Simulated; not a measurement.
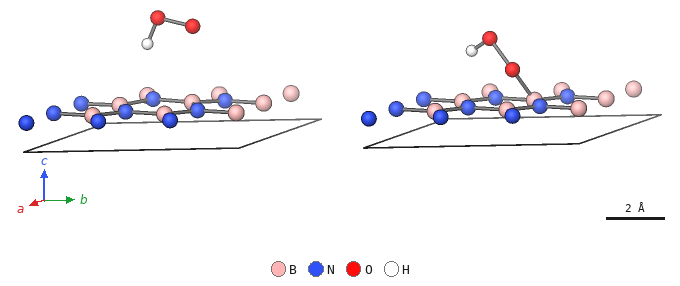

Two geometries of a slab of composition B9HN9O2, drawn at one scale. One is the start of a relaxation, the other its converged end. A ball-and-stick model of the cell of the calculation, outlined in the plane, without the vacuum (origin shifted), seen slightly off an axis.

The calculation used DFT PBEsol, scalar-relativistic, plane waves, PAW. (plane-wave cutoff 420 eV; k-point mesh 2 × 2 × 1; occupations fermi dirac; smearing width 0.05 eV; collinear spin; atoms relaxed in a fixed cell; force threshold 0.03 eV/Å; at most 60 steps)

Which geometry has the lower energy?

The left one is the relaxed one. It is OOH on hBN monolayer, set down by a guess. The run prepares an end point of a later path (dissociation) calculation, from a guessed geometry. The energy falls by 6.171 eV per cell of the calculation in 19 accepted moves (22 points after the start). Largest force component: 9.4 eV/Å at the start, 0.0035 eV/Å at the end. The line search rejected the trial steps at points 14, 18, 20 of the run, counted from 0. An O atom moves most relative to the layer's centre: 1.69 Å at 32° to the normal (+c side). Largest moves by element: O 1.69 Å, H 0.60 Å, N 0.18 Å, B 0.18 Å. The lattice vectors keep their values. Near-neighbour distances that change, for instance: B–O 2.059 → 3.714 Å, N–O 1.702 → 3.091 Å, N–O 1.756 → 3.017 Å, B–O 1.523 → 2.659 Å. Bonds break, among them: B–O (1.52 → 2.66 Å). The run took 3.3 min on 2 threads of Intel(R) Xeon(R) CPU @ 2.60GHz (Ice Lake) (shared host), peak memory 1 GiB.

Limits of the set-up: the periodic images lie only 7.5 Å apart, so the values are limited by the cell's size.
